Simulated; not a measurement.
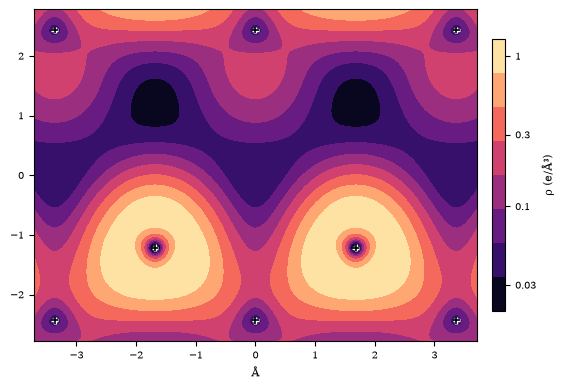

The valence charge density (pseudo) on a plane through atoms (crosses mark nuclei in the plane).

Method: DFT, HSE06, plane waves, PAW.

Candidates:
A. GeS, a = 5.64 Å, b = 5.64 Å, c = 5.64 Å, α = 90.00°, β = 90.00°, γ = 90.00°. Space group Fm-3m; started from the rocksalt prototype, which need not be the ambient phase; changed on purpose from its base cell (hydrostatic strain +4.5%); computed pressure about −7 GPa in this cell.
B. BeS, a = 3.37 Å, b = 3.37 Å, c = 4.87 Å, α = 90.00°, β = 90.00°, γ = 90.00°. Space group I-4m2; started from the zincblende prototype, which need not be the ambient phase; changed on purpose from its base cell (biaxial xy strain -2.2%); computed pressure about 4 GPa in this cell.

Question: Which candidate gave the map?

Answer: Candidate B: BeS on the (010) plane of the conventional cell, which holds Be and S. Be–S (2.08 Å): ρ at the midpoint is about 0.71 e/Å³.

Of two timed runs behind this (HSE06 single point; inputs of 2 atoms), the shorter took 24 s of wall time and the longer 53 s, on 4 threads of Arm Neoverse N1. The hosts were shared, and the program was a development build.
